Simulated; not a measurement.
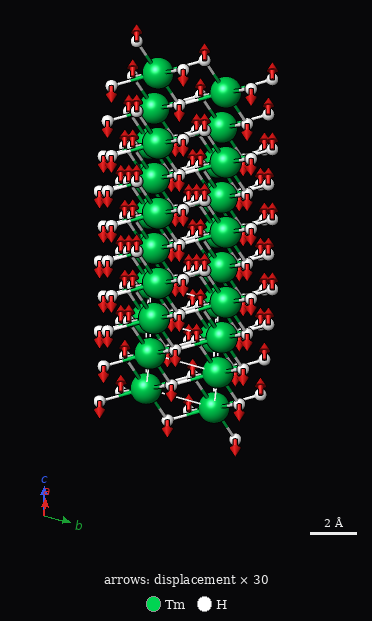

This is a relaxation of a crystal of TmH$_{2}$ (a generated structure, set up in P-3m1). The starting structure is drawn; red arrows show the displacements (the part carried along by the change of the cell is left out), 30 times their true length.

A ball-and-stick model of the cell of the calculation, repeated 3 × 1 × 3 with one cell outlined, seen from a free direction.

Level of theory: DFT PBE, scalar-relativistic, plane waves, PAW; 4f electrons in the core of a trivalent norm-conserving potential.

Input
```yaml
crystal:
  lattice:
    - [3.5467241403, 0.0, 0.0]
    - [-1.7733620702, 3.0715532057, 0.0]
    - [0.0, 0.0, 3.4172151204]
  atoms:
    - { symbol: Tm, position: [0.0, 0.0, 0.0] }
    - { symbol: H, position: [0.3333333333, 0.6666666667, 0.196732304] }
    - { symbol: H, position: [0.6666666667, 0.3333333333, 0.803267696] }
basis:
  ecutwfc: 690
kpoints:
  mp_grid: { grid: [18, 18, 14] }
hamiltonian:
  xc: pbe
  pseudopotentials:
    kind: paw
    paw: { Tm: "pseudopotentials/pbe/nc/lanthanide_3plus/Tm.nc.paw" }
scf:
  occupations: { method: gaussian, width: 0.1 }
output:
  forces: true
  stress: true
  eigenvalues: true
  write_density: true
  write_potential: true
  elf: true
  volumetric_format: npy
relax:
  adjacent_minimum: "off"
  f_tol: 0.01
  max_steps: 80
  cell: { stress_tol: 0.05 }
```

Launched with:
```bash
dft run input.yaml --threads 1 --pin off --max-ram 2560MiB --backend cpu --events-out ev --progress --plain --runs-dir out
```

Which element moves most?

Hydrogen: up to 0.030 Å, against 0.000 Å for thulium.

What did the optimiser do to the structure, and how much energy did it gain?

Over 4 accepted moves (6 points after the start) the energy falls by 2.0 meV per atom. The largest force component goes from 0.028 to 0.0024 eV/Å. The pressure goes from 0.50 to 0.01 GPa. The SCF was repeated twice at an unchanged geometry on a basis and grid sized afresh for the cell, which shifted the energy by 0.2 meV per atom at most. The largest moves relative to the cell, 0.030 Å, are those of H2 and H3. H3 goes along −c. Tm stays in place. The volume changes by −1.4 %, with a = b 3.547 → 3.570 Å (+0.7 %), c 3.417 → 3.327 Å (−2.6 %). Among the contacts that change: Tm1–Tm1 3.417 → 3.327 Å, Tm1–Tm1 (another image) 3.547 → 3.570 Å, Tm1–H2 2.155 → 2.172 Å. The space group stays P-3m1 (No. 164).

Timing: the PBE cell relaxation behind this (3 atoms in its input) took 2.9 min on one thread of Arm Neoverse V1, with a peak memory of 0.64 GiB. The host was shared, and the program was a development build.
